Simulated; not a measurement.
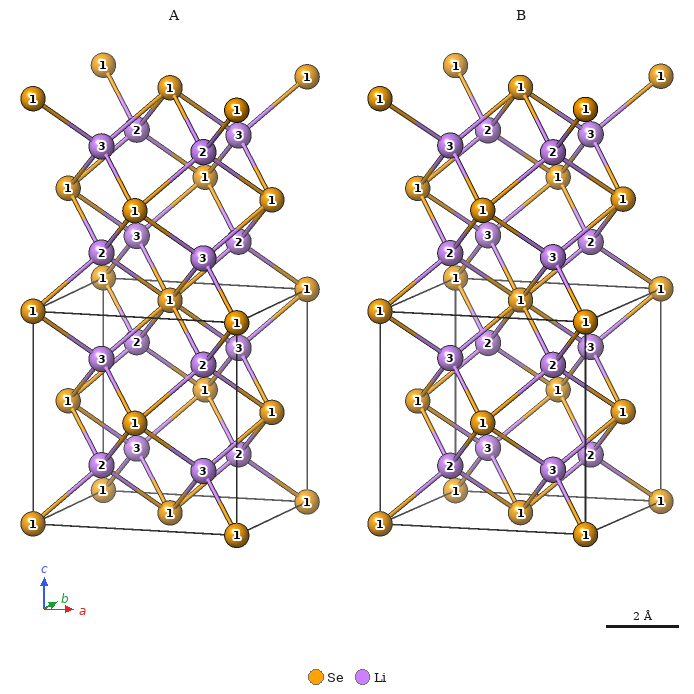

Two geometries of solid Li2Se (built on the antifluorite type) at its r2SCAN-relaxed geometry: one is the relaxed structure, the other was perturbed away from it. A ball-and-stick model of the conventional cell (4 times the calculation's cell), repeated 1 × 1 × 2 with one cell outlined, seen slightly off an axis. Lengths and directions refer to the drawn axes.

The calculation used an electronic-structure code, DFT, r2SCAN, plane waves, PAW. Settings: plane-wave cutoff 500 eV; k-point mesh 8 × 8 × 8; occupations fixed; no spin polarisation.

Q: Which one is perturbed?

A: Structure B is the perturbed one. The cell is strained by +2.5 % along [1 1 0], −2.5 % along [1 −1 0], none along the third axis (volume −0.1 %). The atoms were relaxed with r2SCAN under that strain, and this is a single point on that geometry. Energy change: +4.2 meV per atom. The pressure goes from 0.0 to 0.0 GPa. The principal stresses (compression positive) are 1.5 GPa along [1 −1 0], −1.5 GPa along [1 1 0], none along the third axis. The forces stay under 0.01 eV/Å. The band gap goes from 3.48 to 3.35 eV. Among the bonded contacts that change: Li–Se 2.592 → 2.561 to 2.625 Å. The space group (tolerance 0.01 Å) goes from Fm-3m (No. 225) to Immm (No. 71).

Cost: of two timed runs behind this (r2SCAN single point; inputs of 3 atoms), the shorter took 3 s of wall time and the longer 7 s, on 2 threads of Arm Neoverse V1. Launch command: `dft run input.yaml --threads 2 --pin off --max-ram 2211MiB --backend cpu --events-out ev --progress --plain --runs-dir out`. The hosts were shared with other jobs. The program was a development build.
